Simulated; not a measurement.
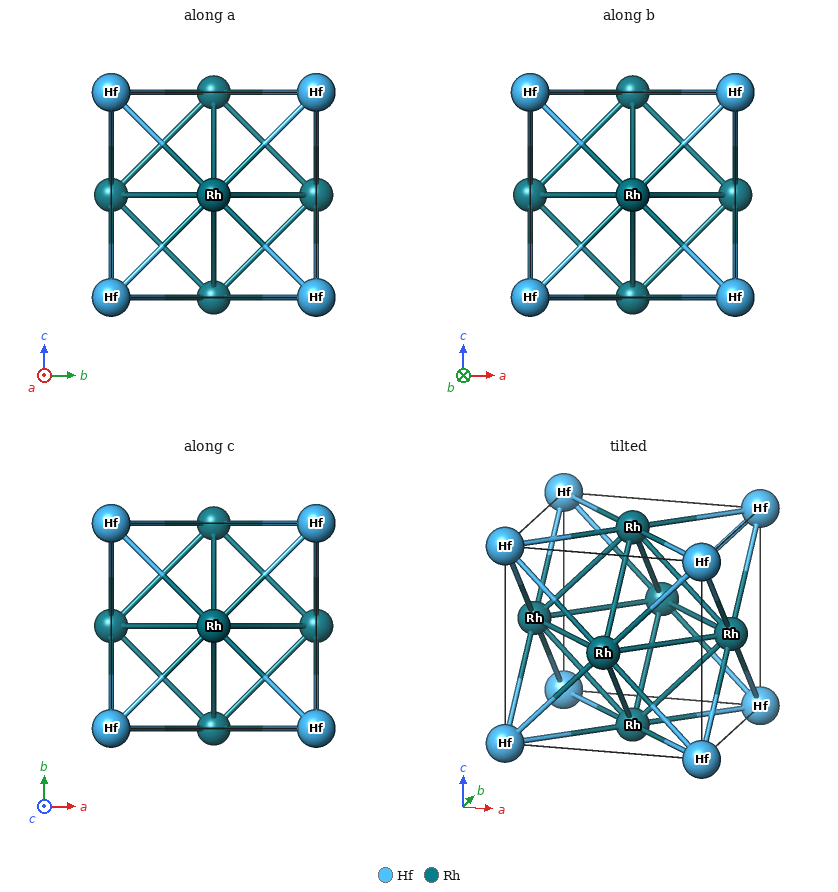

We look at a ball-and-stick model of the crystal along the a axis, along the b axis, along the c axis and slightly off an axis. The outline marks the conventional unit cell.

Lattice parameters: a = 3.946 Å, b = 3.946 Å, c = 3.946 Å, α = 90.00°, β = 90.00°, γ = 90.00°.

Question: Set out the cell and atoms as a table of Wyckoff sites.

Answer: Space group Pm-3m (No. 221).
```tsv
atom	site	x	y	z
Hf	1a	0.0000	0.0000	0.0000
Rh	3c	0.0000	0.5000	0.5000
```

Its origin is a structure type filled with these elements by a generator (whether the compound takes this form wasn't checked). A relaxation with DFT PBE, scalar-relativistic, plane waves, PAW gave the geometry drawn.

Time and hardware: the PBE cell relaxation behind this (4 atoms in its input) took 21 s of wall time on 4 threads of Arm Neoverse V1, with a peak memory of 0.52 GiB. The host was shared, so the time is rough. The program was a development build.
